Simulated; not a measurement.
A series of calculations on H₁₂C₃N₄

Part 1: Relaxation

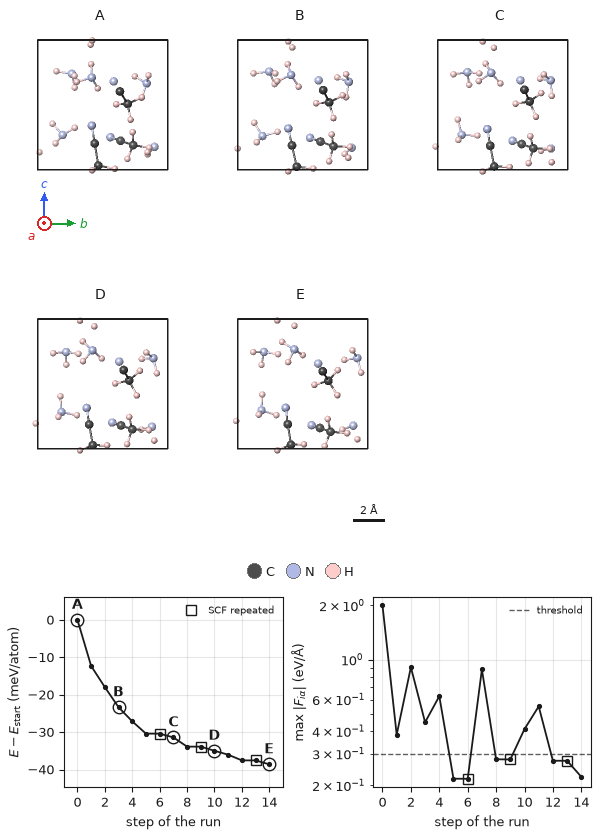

Frames of a relaxation of an amorphous cell of composition H₁₂C₃N₄, marked on the history of the run. Style: ball-and-stick. Shown: the cell of the calculation, along the a axis.

The cell holds 3 CH3CN + 5 NH3. The run prepares the start of a later molecular dynamics calculation, from a guessed geometry.

Method: DFT PBE, scalar-relativistic, plane waves, PAW.

Input file:
```yaml
accuracy: low
crystal:
  lattice:
    - [8.400453, 0.0, 0.0]
    - [0.0, 8.400453, 0.0]
    - [0.0, 0.0, 8.400453]
  atoms:
    - { symbol: C, position: [0.8174351, 0.4667428, 0.0331838] }
    - { symbol: C, position: [0.7923398, 0.4389588, 0.2030015] }
    - { symbol: "N", position: [0.7720972, 0.4165474, 0.339982] }
    - { symbol: H, position: [0.8142684, 0.594142, 0.0077936] }
    - { symbol: H, position: [0.9329234, 0.4196057, -0.0032278] }
    - { symbol: H, position: [0.7244628, 0.4079029, -0.0359484] }
    - { symbol: C, position: [0.5201499, 0.7353315, 0.190005] }
    - { symbol: C, position: [0.3800775, 0.6380208, 0.2239185] }
    - { symbol: "N", position: [0.2670905, 0.5595269, 0.2512741] }
    - { symbol: H, position: [0.6028189, 0.7311102, 0.2901712] }
    - { symbol: H, position: [0.5806449, 0.6911205, 0.0838401] }
    - { symbol: H, position: [0.4849856, 0.8587929, 0.1698556] }
    - { symbol: C, position: [0.861102, 0.6926135, 0.5078967] }
    - { symbol: C, position: [0.9935987, 0.6332246, 0.6035906] }
    - { symbol: "N", position: [1.1004749, 0.5853195, 0.6807804] }
    - { symbol: H, position: [0.8154632, 0.8032422, 0.5585291] }
    - { symbol: H, position: [0.9005396, 0.7153545, 0.3861889] }
    - { symbol: H, position: [0.7651445, 0.6050345, 0.5051893] }
    - { symbol: "N", position: [0.4933637, 0.8397115, 0.6661644] }
    - { symbol: H, position: [0.5970854, 0.853249, 0.7270683] }
    - { symbol: H, position: [0.4342303, 0.7485443, 0.7194798] }
    - { symbol: H, position: [0.5236188, 0.8006622, 0.5556631] }
    - { symbol: "N", position: [0.1242145, 0.1921586, 0.2683301] }
    - { symbol: H, position: [0.1771214, 0.2856, 0.3241899] }
    - { symbol: H, position: [0.0917525, 0.1144626, 0.35528] }
    - { symbol: H, position: [0.2109838, 0.1372355, 0.2042576] }
    - { symbol: "N", position: [0.0126688, 0.8996405, 0.1764867] }
    - { symbol: H, position: [0.008718, 1.013787, 0.1364153] }
    - { symbol: H, position: [0.1051515, 0.8466186, 0.1191597] }
    - { symbol: H, position: [-0.0878785, 0.8458247, 0.1359301] }
    - { symbol: "N", position: [0.5678815, 0.4158019, 0.7106082] }
    - { symbol: H, position: [0.5883853, 0.3010949, 0.6778568] }
    - { symbol: H, position: [0.5056291, 0.4109895, 0.8143011] }
    - { symbol: H, position: [0.4925875, 0.4619063, 0.6278075] }
    - { symbol: "N", position: [0.0997829, 0.2630464, 0.7394392] }
    - { symbol: H, position: [0.0461461, 0.2848822, 0.6331516] }
    - { symbol: H, position: [0.2179035, 0.2835897, 0.7228186] }
    - { symbol: H, position: [0.0883921, 0.1442325, 0.7595454] }
basis:
  ecutwfc: 420.0
kpoints:
  mp_grid: { grid: [1, 1, 1] }
hamiltonian:
  xc: pbe
scf:
  occupations: { method: fermi_dirac, width: 0.02 }
  lower_state_search: "off"
relax:
  f_tol: 0.3
  max_steps: 15
  adjacent_minimum: "off"
output:
  write_density: true
  write_potential: true
  elf: true
  volumetric_format: npy
```

Command:
```bash
dft run input.yaml --threads 1 --pin off --max-ram 3072MiB --backend cpu --events-out ev --progress --plain --runs-dir out
```

What happens along the run?

The largest move is that of H22, 1.40 Å roughly along [−1 3 1]. By element the largest moves are H 1.40 Å, N 0.98 Å, C 0.57 Å. The cell stays as it was. Near-neighbour distances that change, for instance: C13–H17 1.092 → 1.108 Å, C14–N15 1.178 → 1.163 Å, C13–C14 1.461 → 1.447 Å, N19–H20 1.017 → 1.029 Å. Over 11 accepted moves (14 points after the start) the energy falls by 38.6 meV per atom. Largest force component: 2 eV/Å at the start, 0.22 eV/Å at the end. 3 steps only repeated the SCF at the same geometry. The forces were under the threshold at step 5 (counted from 0), but the run went on from there. From step 0 to 3: N15 moves most (0.43 Å), energy −23.4 meV per atom. From step 3 to 7: H atoms move most (0.48 Å), energy −8.1 meV per atom. From step 7 to 10: H34 moves most (0.38 Å), energy −3.6 meV per atom. From step 10 to 14: H20 moves most (0.49 Å), energy −3.6 meV per atom.

| step | E − E(0), meV/atom | largest force component, eV/Å | note |
| --- | --- | --- | --- |
| 0 | 0.00 | 2.0002 |  |
| 1 | -12.34 | 0.3826 |  |
| 2 | -17.99 | 0.9069 |  |
| 3 | -23.37 | 0.4485 |  |
| 4 | -27.13 | 0.6261 |  |
| 5 | -30.41 | 0.2179 |  |
| 6 | -30.41 | 0.2176 | same geometry, SCF repeated |
| 7 | -31.42 | 0.8818 |  |
| 8 | -33.89 | 0.2794 |  |
| 9 | -33.89 | 0.2787 | same geometry, SCF repeated |
| 10 | -35.00 | 0.4112 |  |
| 11 | -36.05 | 0.5495 |  |
| 12 | -37.57 | 0.2741 |  |
| 13 | -37.57 | 0.2742 | same geometry, SCF repeated |
| 14 | -38.62 | 0.2232 |  |

Limits of the set-up: the program's low-accuracy preset was used; the periodic images lie only 8.4 Å apart, so the values are limited by the cell's size.

Part 2: Dynamics

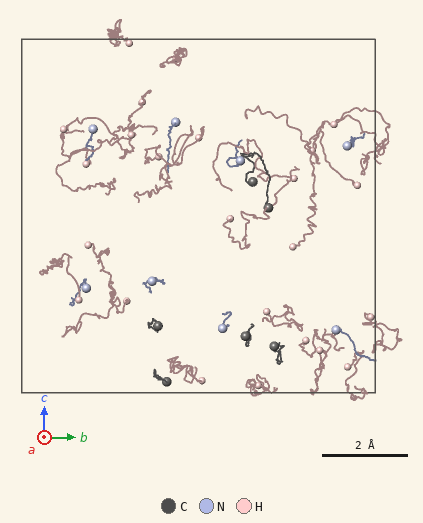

First-principles dynamics of a periodic cell with 3 CH3CN + 5 NH3 at 0.584 g/cm³, 225 fs long. Lines trace each atom's path, in the colour of its element; spheres stand at the starting positions. Seen along the a axis in the simulation cell.

These are results of DFT PBE, scalar-relativistic, plane waves, PAW, not measurements. Set-up: plane-wave cutoff 420 eV; k-point mesh 1 × 1 × 1; Fermi-Dirac smearing 0.02 eV; low-accuracy preset; Langevin thermostat (NVT); set temperature 500 K; time step 0.75 fs; friction 0.02 per fs.

What do the traces tell about the motion?

In the second half of the run the atoms are, in the root-mean-square, this far from where they began (common drift taken out): H 1.31 Å, N 0.67 Å, C 0.60 Å. The heavy atoms stay within a fraction of a molecule's size of their starting places, while the hydrogen atoms travel further, as molecules turn; so short a run doesn't tell a liquid from a solid.

Limits of the set-up: the program's low-accuracy preset was used; the periodic images lie only 8.4 Å apart, so the values are limited by the cell's size.

Cost: 17 min on 1 thread of Arm Neoverse V1, on a shared host, peak memory 0.53 GiB.

Part 3: Energy conservation

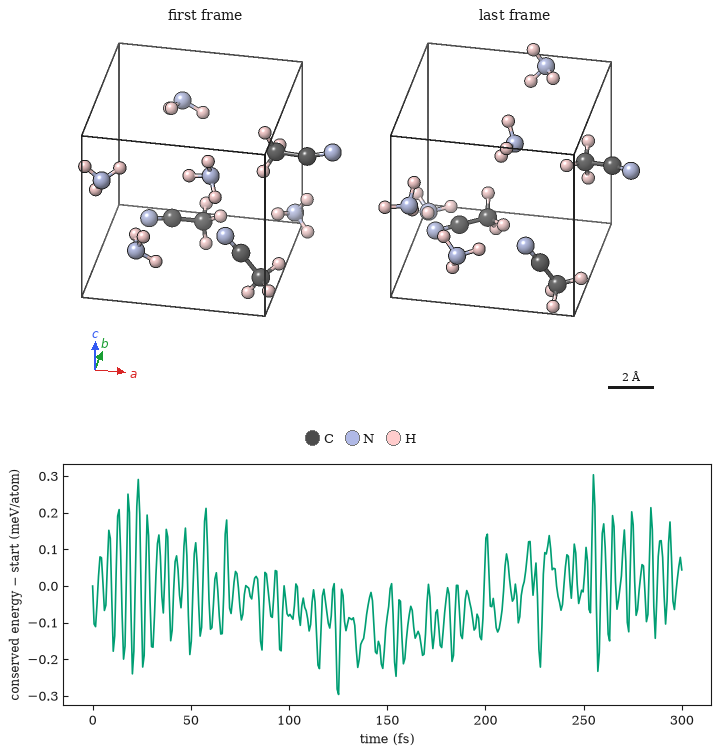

A Born-Oppenheimer molecular dynamics run of a periodic cell with 3 CH3CN + 5 NH3 at 0.584 g/cm³, 300 fs long. It starts from the last geometry of an earlier run, with fresh velocities. The picture is a ball-and-stick view of the simulation cell, seen from a free direction.

The calculation used DFT PBE, scalar-relativistic, plane waves, PAW. Settings: plane-wave cutoff 420 eV; k-point mesh 1 × 1 × 1; Fermi-Dirac smearing 0.02 eV; low-accuracy preset; Nosé-Hoover thermostat (NVT); set temperature 500 K; time step 0.75 fs; thermostat time 50.0 fs.

Input file:
```yaml
accuracy: low
crystal:
  lattice:
    - [8.400453, 0.0, 0.0]
    - [0.0, 8.400453, 0.0]
    - [0.0, 0.0, 8.400453]
  atoms:
    - { symbol: C, position: [0.89221101, 0.39455586, -0.00458204] }
    - { symbol: C, position: [0.78456661, 0.39200821, 0.13526707] }
    - { symbol: "N", position: [0.70315894, 0.370445, 0.2441945] }
    - { symbol: H, position: [0.96928811, 0.49829809, 0.02919735] }
    - { symbol: H, position: [0.95627659, 0.29022396, -0.02096619] }
    - { symbol: H, position: [0.81984259, 0.40425033, -0.11135509] }
    - { symbol: C, position: [0.50792533, 0.73956422, 0.09966481] }
    - { symbol: C, position: [0.35482833, 0.65729112, 0.14950935] }
    - { symbol: "N", position: [0.24578345, 0.57866725, 0.1805908] }
    - { symbol: H, position: [0.60989313, 0.70164316, 0.16569344] }
    - { symbol: H, position: [0.5255227, 0.72443689, -0.02591537] }
    - { symbol: H, position: [0.49784868, 0.86586107, 0.13800467] }
    - { symbol: C, position: [0.92142, 0.6611208, 0.62356931] }
    - { symbol: C, position: [1.09735334, 0.62769605, 0.63461114] }
    - { symbol: "N", position: [1.23528538, 0.63357203, 0.67226472] }
    - { symbol: H, position: [0.86298589, 0.60423487, 0.52802638] }
    - { symbol: H, position: [0.86323833, 0.64520025, 0.74393152] }
    - { symbol: H, position: [0.91388207, 0.79392674, 0.58898915] }
    - { symbol: "N", position: [0.34564334, 0.9797341, 0.6913921] }
    - { symbol: H, position: [0.45885603, 0.97239701, 0.63374555] }
    - { symbol: H, position: [0.26634669, 1.02513465, 0.60787878] }
    - { symbol: H, position: [0.30952511, 0.86201138, 0.70634729] }
    - { symbol: "N", position: [0.26130273, 0.15092373, 0.22794346] }
    - { symbol: H, position: [0.36497578, 0.17302382, 0.15949283] }
    - { symbol: H, position: [0.23687509, 0.2613956, 0.26176837] }
    - { symbol: H, position: [0.30816278, 0.11776459, 0.33763173] }
    - { symbol: "N", position: [-0.04687627, 1.0120713, 0.04886818] }
    - { symbol: H, position: [0.02022135, 1.00230947, 0.14370477] }
    - { symbol: H, position: [-0.1227118, 0.92103627, 0.08442093] }
    - { symbol: H, position: [0.03264715, 0.95473243, -0.02755226] }
    - { symbol: "N", position: [0.61293586, 0.42194733, 0.57564723] }
    - { symbol: H, position: [0.6536357, 0.34000477, 0.49499272] }
    - { symbol: H, position: [0.60780068, 0.37957329, 0.6887114] }
    - { symbol: H, position: [0.49290398, 0.43446934, 0.5558418] }
    - { symbol: "N", position: [0.06551325, 0.19260203, 0.61547736] }
    - { symbol: H, position: [0.02104094, 0.24769651, 0.52150464] }
    - { symbol: H, position: [-0.02478997, 0.18504957, 0.69547544] }
    - { symbol: H, position: [0.1514313, 0.25756454, 0.66546493] }
basis:
  ecutwfc: 420.0
kpoints:
  mp_grid: { grid: [1, 1, 1] }
hamiltonian:
  xc: pbe
scf:
  occupations: { method: fermi_dirac, width: 0.02 }
  lower_state_search: "off"
md:
  timestep: 0.75
  n_steps: 400
  ensemble: nvt_nose_hoover
  temperature: 500.0
  initial_velocities: maxwell_boltzmann
  seed: 168545
  nose_hoover: { tau: 50.0, chain_length: 3 }
```

Run as
```bash
dft run input.yaml --threads 1 --pin off --max-ram 3072MiB --backend cpu --events-out ev --progress --plain --runs-dir out
```

How well is the energy conserved, and can the run be trusted?

Answer. The conserved quantity stays between −0.3 and 0.3 meV per atom of its start. A straight-line fit has a slope that amounts to +0.028 meV per atom over 300 fs (under 0.1 % of the mean kinetic energy), and the ripple about it is 1.3 % of the kinetic energy's fluctuation. With a drift under 2 % and a ripple under 7 %, the integration is accurate. The mean temperature in the second half is 475 K (standard deviation 74 K). The potential energy in the second half lies on average 4.4 meV per atom below the first frame.

Limits of the set-up: the program's low-accuracy preset was used; the periodic images lie only 8.4 Å apart, so the values are limited by the cell's size.

Cost: 20 min on 1 thread of Arm Neoverse V1, with other jobs on the host, peak memory 0.53 GiB.
